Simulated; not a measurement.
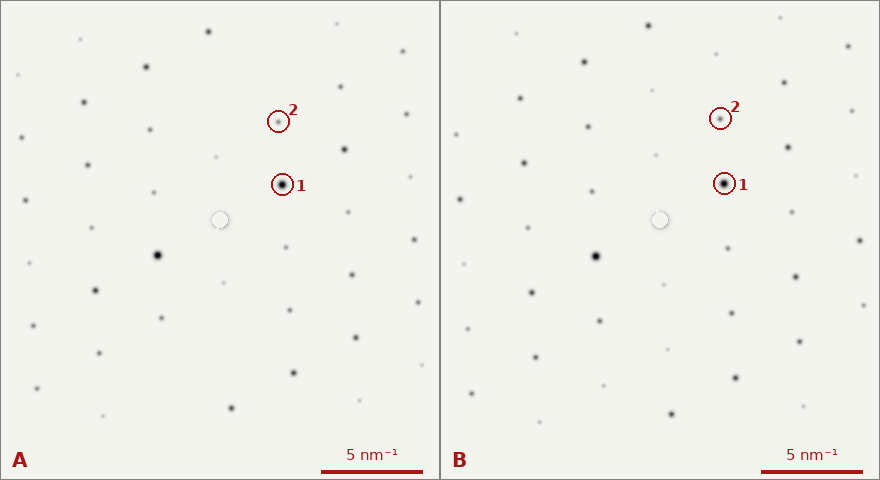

Kinematic electron diffraction patterns (300 kV, B = 0.5 Å², same scale) along [011] of the run's own cell, for the start and the end of one relaxation of Sb2Os with DFT PBE, scalar-relativistic, plane waves, PAW. k mesh 12×12×6. The start is a generated model structure, and the relaxation ends in the nearest stationary point of its symmetry, not necessarily the ground state. Spot 1 is -1 1 -1 and spot 2 is -2 1 -1 in both.

Start structure:

```yaml
crystal:
  lattice:
    - [3.59073, 0.00000, 0.00000]
    - [-1.79537, 3.10967, 0.00000]
    - [0.00000, 0.00000, 5.79260]
  atoms:
    - { symbol: Os, position: [0.00000, 0.00000, 0.00000] }
    - { symbol: Sb, position: [0.33333, 0.66667, 0.25200] }
    - { symbol: Sb, position: [0.66667, 0.33333, 0.74800] }
```

**Which pattern belongs to the start structure, and which to the relaxed one?**

B is the start: its cell gives d(1) = 2.740 Å, d(2) = 1.715 Å and an angle of 29.7°. A is the relaxed structure, with d(1) = 2.820 Å (+2.9 %), d(2) = 1.768 Å (+3.1 %) and 29.7°.

**Name reflections whose intensity changes strongly on relaxation.**

0 2 -2 goes from 14 to 7.8 % of the strongest spot.

**What did the relaxation do to the structure and the energy?**

The volume changed by +8.6 % to 23.41 Å³ an atom; with the mean shift removed, the atoms moved by up to 0.13 Å relative to the cell; the space group stayed P-3m1 (No. 164); the free energy fell by 240 meV an atom. Relaxed cell: a = 3.706 Å, b = 3.706 Å, c = 5.906 Å, α = 90.00°, β = 90.00°, γ = 120.00°.

Run time: the PBE cell relaxation behind this (3 atoms in its input) took 36 s on 2 threads of Arm Neoverse V1, with a peak memory of 0.46 GiB. The command was `dft run input.yaml --threads 2 --pin off --max-ram 2662MiB --backend cpu --events-out ev --progress --plain --runs-dir out`. The host was shared, and the program was a development build.
